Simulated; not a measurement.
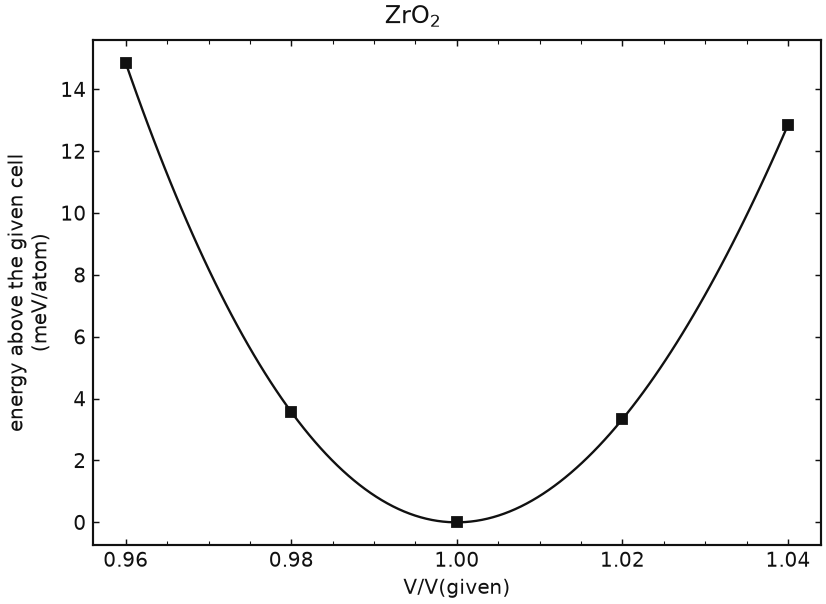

The plot gives the computed energy above the given cell against V/V(given) for ZrO₂, space group Fm-3m (No. 225) (cell built by us, not taken from a database).

The given structure:
```
CELL_PARAMETERS angstrom
0.00000 2.53202 2.53202
2.53202 0.00000 2.53202
2.53202 2.53202 0.00000
ATOMIC_POSITIONS crystal
Zr 0.00000 0.00000 0.00000
O 0.25000 0.25000 0.25000
O 0.75000 0.75000 0.75000
```

Calculation: plane-wave density functional theory, PAW datasets, Gaussian smearing 0.05 eV: equation of state, the given cell scaled in volume with shape and atoms relaxed at each volume (as far as symmetry leaves them free); third-order Birch-Murnaghan fit. Level: PBEsol, no spin polarisation.

```tsv
setting	value
PAW set	soft_2
wave cutoff	420 eV
k mesh	10×10×10
```

V(given) is 10.82 Å³/atom.

From this curve and the settings, what does the calculation give for the pressure and gap on the k mesh at the same points?

The pressure falls from 11.3 GPa at V/V(given) 0.96 to −9.2 GPa at 1.04, and changes sign near 1.00. The gap on the k mesh stays open and runs from 3.434 eV at V/V(given) 0.96 to 3.224 eV at 1.04.

| V/V(given) | pressure (GPa) | gap on the k mesh (eV) |
| --- | --- | --- |
| 0.96 | 11.3 | 3.434 |
| 0.98 | 5.4 | 3.381 |
| 1.00 | 0.0 | 3.329 |
| 1.02 | −4.8 | 3.276 |
| 1.04 | −9.2 | 3.224 |

Time and hardware: 5 of the runs behind this (PBEsol single point; inputs of 3 atoms) took 0.79 to 2 s of wall time each (median 0.85 s), on 4 threads (processor not recorded). The program was a development build.
